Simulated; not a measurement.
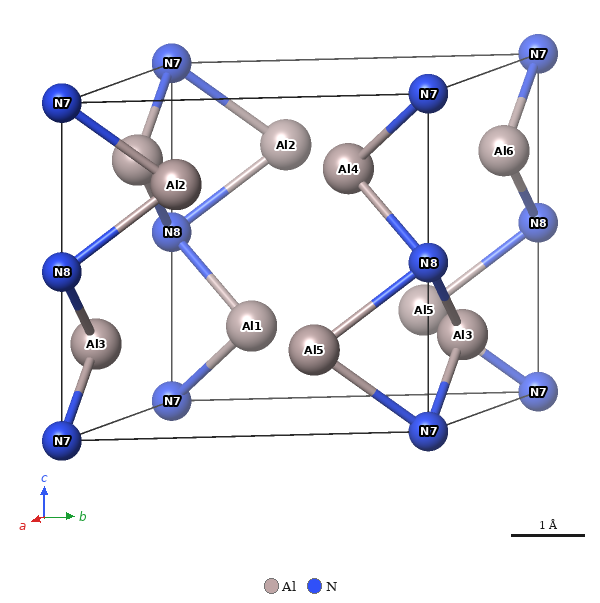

Figure 1. The structure (ball-and-stick view of the cell of the calculation, seen slightly off an axis; atoms are numbered from 1 in the order of the input). Near neighbours in the crystal (not all of them lie inside the picture): Al has 2 N at 2.00 Å; N has 6 Al at 2.00 Å.

## Al₃N: a changed input and its effect

System: Al₃N (P6₃/mcm, 8 atoms in the cell).
Method of run 1: DFT PBE, scalar-relativistic, plane waves, PAW, spin-polarised.

The structure was made by swapping elements on the sites of another compound; it need not be a known phase. Text and figures count atoms from 1; the logs count them from 0 in places.

Input file, run 1:
```yaml
crystal:
  lattice:
    - [5.1946198642, 0.0, 0.0]
    - [-2.5973099322, 4.4986727654, 0.0]
    - [0.0, 0.0, 4.6928055763]
  atoms:
    - { symbol: Al, position: [0.3115, 0.3115, 0.25] }
    - { symbol: Al, position: [0.0, 0.3115, 0.75] }
    - { symbol: Al, position: [0.6885, 0.0, 0.25] }
    - { symbol: Al, position: [0.6885, 0.6885, 0.75] }
    - { symbol: Al, position: [0.0, 0.6885, 0.25] }
    - { symbol: Al, position: [0.3115, 0.0, 0.75] }
    - { symbol: "N", position: [0.0, 0.0, 0.0], spin: 1.0 }
    - { symbol: "N", position: [0.0, 0.0, 0.5], spin: 1.0 }
basis:
  ecutwfc: 420
kpoints:
  mp_grid: { grid: [6, 6, 4] }
hamiltonian:
  xc: pbe
scf:
  occupations: { method: gaussian, width: 0.1 }
  lower_state_search: "off"
output:
  forces: true
  stress: true
  eigenvalues: true
  populations: true
magnetization:
  spin_polarized: true
```

Launched with:
```bash
dft run input.yaml --threads 1 --pin off --max-ram 2560MiB --backend cpu --events-out ev --progress --plain --runs-dir out
```

Hardware: 1 thread of Intel Xeon (Granite Rapids), 192 GiB of memory available, shared host.

Output, shortened to warnings, some set-up lines, iterations and results (run 1):
```
WARN: the starting moments were not kept: the SCF closed with an absolute magnetisation of 1.3e-5 μB, where they sum to 2 μB in size (2 sites). That is at most 0.1 of that sum. Measured as dr2_m measures the in/out step, that magnetisation stands 6.3e-12 eV from none, at or under the dr2_threshold of 1.0e-7 eV: it is no larger than a step whose dr2_m would equal this threshold. The system may …
Basis set: ecut = 420 eV, 2121 PW (Γ), exchange–correlation on 72×72×64 points (8 copies of the dense FFT grid, shifted against one another)
Symmetry: 24 space group operations
k-points: 21 of 144
Initial density: superposition of atomic densities (chi_scale 0.1, normalization cell, long waves kept (reshape's long-wave potential 0.09 eV rms))
[...]
SCF iter   1: F=—  HF=-3994.438633 eV  |F-HF|=—  |Δ(HF+E_count)|=         —  Δρ=6.51e-2 (↑2.24e-2 ↓6.51e-2)  dr2=8.49e0  dr2_m=7.97e-1  M=0.110 μB ∫|m|=0.382 μB  β_m=0.30  …
SCF iter   2: F=—  HF=-3993.109418 eV  |F-HF|=—  |Δ(HF+E_count)|=    1.33e0  Δρ=3.78e-2 (↑1.62e-2 ↓3.78e-2)  dr2=2.36e0  dr2_m=4.26e-1  M=0.100 μB ∫|m|=0.299 μB  β_m=0.30  …
SCF iter   3: F=—  HF=-3992.654504 eV  |F-HF|=—  |Δ(HF+E_count)|=   4.55e-1  Δρ=2.05e-2 (↑2.05e-2 ↓1.63e-2)  dr2=3.14e-1  dr2_m=2.34e-1  M=0.121 μB ∫|m|=0.244 μB  β_m=0.30  …
SCF iter   4: F=—  HF=-3992.606985 eV  |F-HF|=—  |Δ(HF+E_count)|=   4.75e-2  Δρ=1.22e-2 (↑1.07e-2 ↓1.22e-2)  dr2=1.59e-2  dr2_m=1.28e-1  M=0.092 μB ∫|m|=0.195 μB  β_m=0.30  …
SCF iter   5: F=—  HF=-3992.636579 eV  |F-HF|=—  |Δ(HF+E_count)|=   2.96e-2  Δρ=8.68e-3 (↑8.63e-3 ↓8.68e-3)  dr2=3.92e-3  dr2_m=7.37e-2  M=0.074 μB ∫|m|=0.157 μB  β_m=0.30  …
[... 5 lines ...]
SCF iter  11: F=—  HF=-3992.680965 eV  |F-HF|=—  |Δ(HF+E_count)|=   7.96e-6  Δρ=2.41e-5 (↑2.41e-5 ↓1.62e-5)  dr2=1.61e-6  dr2_m=5.19e-8  M=0.000 μB ∫|m|=0.001 μB  β_m=0.75  …
SCF iter  12: F=-3992.680965 eV  HF=-3992.680965 eV  |F-HF|=4.50e-8  |Δ(HF+E_count)|=   2.62e-7  Δρ=3.75e-6 (↑3.75e-6 ↓3.67e-6)  dr2=6.16e-9  dr2_m=1.33e-8  M=0.000 μB …
SCF iter  13: F=-3992.680965 eV  HF=-3992.680965 eV  |F-HF|=6.76e-10  |Δ(HF+E_count)|=   7.73e-8  Δρ=5.14e-7 (↑5.14e-7 ↓4.70e-7)  dr2=8.62e-11  dr2_m=2.31e-10  M=0.000 μB …
SCF iter  14: F=-3992.680965 eV  HF=-3992.680965 eV  |F-HF|=4.64e-11  |Δ(HF+E_count)|=   1.15e-9  Δρ=1.12e-7 (↑1.11e-7 ↓1.12e-7)  dr2=1.13e-12  dr2_m=1.23e-11  M=0.000 μB …
SCF 1 converged in 14 iterations: F = -3992.680965 eV  dr2 = 1.13e-12
SCF converged after 14 iterations
Magnetization: 0.0000 μB (14.0000 up, 14.0000 down)
Absolute magnetization: 0.0000 μB (∫|ρ↑−ρ↓|, with the PAW one-centre terms)
Spin contamination: 0.0000 ħ² per cell (⟨S²⟩ above its minimum at these occupations)
Per-site moments (μB) at R_I (Å): [(2.532649647730443e-7, 0.8244560502098528), (2.5326496477536045e-7, 0.8244560502098528), (2.532649648310157e-7, 0.8244560502098528), (2.532649648050476e-7, 0.8244560502098528), (2.5326496480288515e-7, 0.8244560502098527), (2.5326496482230873e-7, …
Free energy (F): -3992.680965 eV
Harris-Foulkes:  -3992.680965 eV  (|F-HF|=4.64e-11)
Internal energy: -3992.666164 eV  (E = F + TS)
E sigma→0 (E₀):  -3992.673564 eV
Entropy (-TS):   -0.014801 eV (-1.850 meV/atom)
Fermi energy:    8.723689 eV
--- Per-component energies (eV) ---
  E_band       = 58.273280
  E_kinetic    = 413.823940
  E_local      = -728.633206  (includes V_loc(G=0)·N_el)
  E_nonlocal   = 150.821459
  E_hartree    = 307.110466
  E_xc         = -362.406726
  E_vxc        = -331.883372  (∫ρ·V_xc dr)
  E_paw        = -3058.325187  (= ΣΔE_a)
  E_vpaw       = -60.076684  (= ΣTr[D̂ρ^β])
  E_aug_tail   = 0.000183  (compensation charges beyond the density's cutoff)
  E_ewald      = -715.057093
  E_smearing   = -0.014801  (= −TS)
  E_closure    = 0.000000  (closes the sum)
  Σ components = -3992.680965   (vs F -3992.680965, Δ=0.00e0)
--- Forces (eV/Å), atoms counted from 1 ---
  atom   1  Al     0.51567597     0.89317698     0.00000000
  atom   2  Al    -0.51567597     0.89317698    -0.00000000
  atom   3  Al    -1.03135193    -0.00000000    -0.00000000
  atom   4  Al    -0.51567597    -0.89317698    -0.00000000
  atom   5  Al     0.51567597    -0.89317698     0.00000000
  atom   6  Al     1.03135193     0.00000000     0.00000000
  atom   7  N     -0.00000000    -0.00000000    -0.00000000
  atom   8  N      0.00000000     0.00000000    -0.00000000
  max |Σ_I F_I| component: 5.09e-17 eV/Å
--- Stress (GPa, compression-positive) ---
       -8.338104      -0.000000       0.000000
       -0.000000      -8.338104      -0.000000
        0.000000      -0.000000      27.625408
  P = ⅓ Tr σ = 3.6497 GPa (36.497 kbar)
--- Löwdin populations: 8 sites ---
  site symbol       q [e]    m [muB]
     0     Al      2.5784     0.0000
     1     Al      2.5784     0.0000
     2     Al      2.5784     0.0000
     3     Al      2.5784     0.0000
     4     Al      2.5784     0.0000
     5     Al      2.5784     0.0000
     6      N      6.0594    -0.0000
     7      N      6.0594    -0.0000
  spilling = 0.014672 (of n_electrons = 28.000000)
```

For run 2 the input was changed thus:
```diff
-    - { symbol: "N", position: [0.0, 0.0, 0.0], spin: 1.0 }
-    - { symbol: "N", position: [0.0, 0.0, 0.5], spin: 1.0 }
+    - { symbol: "N", position: [0.0, 0.0, 0.0] }
+    - { symbol: "N", position: [0.0, 0.0, 0.5] }
-  populations: true
-magnetization:
-  spin_polarized: true
```

Predict how the results change.

The energy is the same within 0.01 meV per atom. The SCF takes 6 iterations against 14. The two runs start from different initial densities, which also moves the count.

Output, shortened to warnings, some set-up lines, iterations and results (run 2):
```
Basis set: ecut = 420 eV, 2121 PW (Γ), exchange–correlation on 72×72×64 points (8 copies of the dense FFT grid, shifted against one another)
Symmetry: 24 space group operations
k-points: 21 of 144
Initial density: superposition of atomic densities (neutral atoms: chi_scale 0, normalization atom), corrected by the library's trained network
[...]
SCF iter   1: F=—  HF=-3992.706911 eV  |F-HF|=—  |Δ(HF+E_count)|=         —  Δρ=8.16e-3  dr2=1.04e-1  ethr=1.77e-3  ⟨swp⟩=7.2  Hψ=2707  notcnv=0
SCF iter   2: F=—  HF=-3992.684035 eV  |F-HF|=—  |Δ(HF+E_count)|=   2.29e-2  Δρ=3.00e-3  dr2=1.12e-2  ethr=3.73e-4  ⟨swp⟩=2.7  Hψ=927  notcnv=0  defer=1
SCF iter   3: F=—  HF=-3992.681788 eV  |F-HF|=—  |Δ(HF+E_count)|=   2.25e-3  Δρ=1.52e-3  dr2=3.07e-3  ethr=4.01e-5  ⟨swp⟩=1.0  Hψ=418  notcnv=0  defer=1
SCF iter   4: F=—  HF=-3992.680910 eV  |F-HF|=—  |Δ(HF+E_count)|=   8.78e-4  Δρ=1.68e-4  dr2=2.01e-5  ethr=1.10e-5  ⟨swp⟩=2.7  Hψ=704  notcnv=0  defer=1
SCF iter   5: F=—  HF=-3992.680965 eV  |F-HF|=—  |Δ(HF+E_count)|=   5.50e-5  Δρ=1.77e-5  dr2=5.77e-7  ethr=7.17e-8  ⟨swp⟩=2.3  Hψ=726  notcnv=0  defer=1
SCF iter   6: F=-3992.680965 eV  HF=-3992.680965 eV  |F-HF|=1.98e-8  |Δ(HF+E_count)|=   8.86e-8  Δρ=4.89e-6  dr2=4.03e-8  ethr=3.57e-10  ⟨swp⟩=9.0  Hψ=2204  notcnv=0
SCF 1 converged in 6 iterations: F = -3992.680965 eV  dr2 = 4.03e-8
SCF converged after 6 iterations
Free energy (F): -3992.680965 eV
Harris-Foulkes:  -3992.680965 eV  (|F-HF|=1.98e-8)
Internal energy: -3992.666164 eV  (E = F + TS)
E sigma→0 (E₀):  -3992.673565 eV
Entropy (-TS):   -0.014800 eV (-1.850 meV/atom)
Fermi energy:    8.723694 eV
--- Per-component energies (eV) ---
  E_band       = 58.272363
  E_kinetic    = 413.824174
  E_local      = -728.634899  (includes V_loc(G=0)·N_el)
  E_nonlocal   = 150.821692
  E_hartree    = 307.111864
  E_xc         = -362.406805
  E_vxc        = -331.883461  (∫ρ·V_xc dr)
  E_paw        = -3058.325279  (= ΣΔE_a)
  E_vpaw       = -60.076786  (= ΣTr[D̂ρ^β])
  E_aug_tail   = 0.000183  (compensation charges beyond the density's cutoff)
  E_ewald      = -715.057093
  E_smearing   = -0.014800  (= −TS)
  E_closure    = 0.000000  (closes the sum)
  Σ components = -3992.680965   (vs F -3992.680965, Δ=0.00e0)
--- Forces (eV/Å), atoms counted from 1 ---
  atom   1  Al     0.51567973     0.89318350     0.00000000
  atom   2  Al    -0.51567973     0.89318350    -0.00000000
  atom   3  Al    -1.03135946    -0.00000000    -0.00000000
  atom   4  Al    -0.51567973    -0.89318350    -0.00000000
  atom   5  Al     0.51567973    -0.89318350     0.00000000
  atom   6  Al     1.03135946     0.00000000     0.00000000
  atom   7  N     -0.00000000    -0.00000000     0.00000000
  atom   8  N      0.00000000     0.00000000     0.00000000
  max |Σ_I F_I| component: 6.66e-16 eV/Å
--- Stress (GPa, compression-positive) ---
       -8.338107      -0.000000       0.000000
       -0.000000      -8.338107      -0.000000
        0.000000      -0.000000      27.624976
  P = ⅓ Tr σ = 3.6496 GPa (36.496 kbar)
```

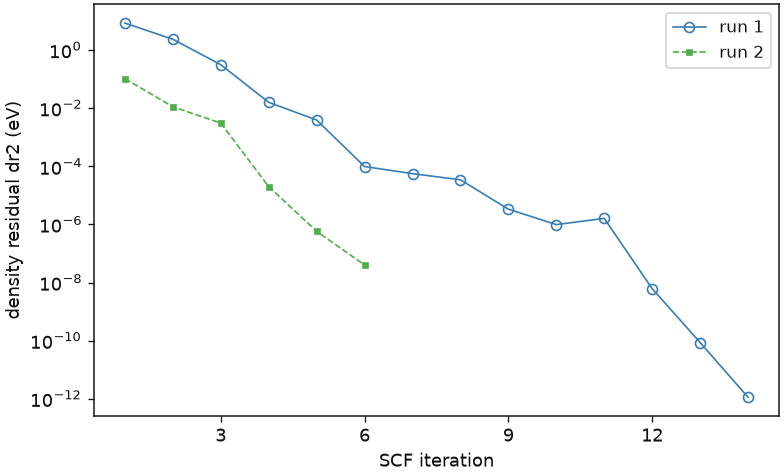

Figure 2. Convergence of the two runs: density residual dr2 against the SCF iteration. Run 1 takes 14 iterations in all, and run 2 takes 6.

The two runs side by side:

| quantity | run 1 | run 2 |
| --- | --- | --- |
| outcome | converged | converged |
| free energy per atom (eV) | −499.0851 | −499.0851 |
| energy per atom, smearing taken to zero (eV) | −499.0842 | −499.0842 |
| gap on the mesh (eV) | 0.00 | 0.00 |
| net moment of the cell (μB) | 0.00 | – |
| absolute moment of the cell (μB) | 0.00 | – |
| pressure (GPa) | 3.65 | 3.65 |
| largest force (eV/Å) | 1.031 | 1.031 |
| SCF iterations | 14 | 6 |
| irreducible k-points | 21 | 21 |
| plane waves at Γ | 2121 | 2121 |
| wall time (shared host) | 5.4 s | 1.4 s |

For run 1: Warnings: starting moments were lost or changed.
